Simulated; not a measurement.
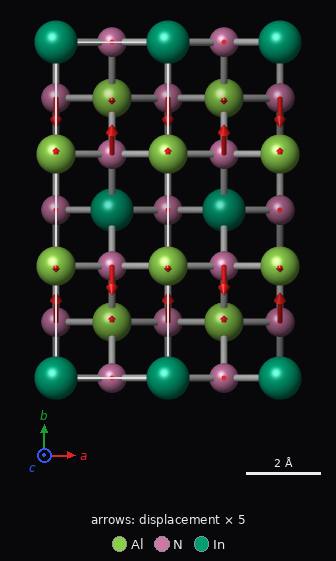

This is a relaxation of a crystal of Al2InN3 (a generated structure, set up in Imm2). The starting structure is drawn; red arrows show the displacements (the part carried along by the change of the cell is left out), 5 times their true length.

A ball-and-stick model of the conventional cell (2 times the calculation's cell), repeated 2 × 1 × 1 with one cell outlined, seen along the c axis. Lengths and directions refer to the drawn axes.

All numbers below come from DFT, PBE, plane waves, PAW.

Input
```yaml
crystal:
  lattice:
    - [-1.5239092186, 4.5717276559, 2.1551330848]
    - [1.5239092186, -4.5717276559, 2.1551330848]
    - [1.5239092186, 4.5717276559, -2.1551330848]
  atoms:
    - { symbol: Al, position: [0.6666666667, 1.0, 0.6666666667] }
    - { symbol: "N", position: [0.4166666667, 0.25, 0.1666666667] }
    - { symbol: Al, position: [0.3333333333, 0.0, 0.3333333333] }
    - { symbol: "N", position: [0.0833333333, 0.25, 0.8333333333] }
    - { symbol: In, position: [0.0, 0.0, 0.0] }
    - { symbol: "N", position: [0.75, 0.25, 0.5] }
kpoints:
  mp_grid: { grid: [10, 10, 10] }
hamiltonian:
  xc: pbe
scf:
  occupations: { method: fermi_dirac, width: 0.02 }
relax:
  f_tol: 0.005
  cell: {}
```

Command:
```bash
dft run input.yaml --threads 2 --pin off --max-ram 29491MiB --backend cpu --events-out ev --progress --plain --runs-dir out
```

Atoms of which element are displaced furthest, and by how much?

Nitrogen: up to 0.25 Å, against 0.04 Å for aluminium.

Describe the change and its energy.

The energy falls by 632 meV per atom in 8 accepted moves (10 points after the start). The largest force component goes from 7.8 to 0.0011 eV/Å. Pressure: 62.51 GPa at the start and 0.01 GPa at the end. The SCF was repeated twice at an unchanged geometry on a basis and grid sized afresh for the cell, which shifted the energy by 15.4 meV per atom at most. The atom that moves furthest relative to the cell is N6 (0.25 Å along −c). Largest moves by element: N 0.25 Å, Al 0.04 Å, In 0.01 Å. The volume changes by +21.9 %, with a 3.048 → 3.240 Å (+6.3 %), b 9.143 → 9.795 Å (+7.1 %), c 4.310 → 4.615 Å (+7.1 %). Among the contacts that change: N2–In5 1.866 → 2.190 Å, In5–N6 1.866 → 2.152 Å, Al1–N2 1.866 → 1.932 Å, Al1–N4 1.866 → 1.909 Å. Bond angles that change, for instance: Al1–N6–Al3 109.5° → 123.5°, N6–In5–N6 109.5° → 97.6°, In5–N6–In5 109.5° → 97.6°. The space group stays Imm2 (No. 44).

Run time: the PBE relaxation behind this (6 atoms in its input) took 86 s on 2 threads of AMD EPYC 7R13 (Zen 3), with a peak memory of 0.69 GiB. The host was shared, so the time is rough. The program was a development build.
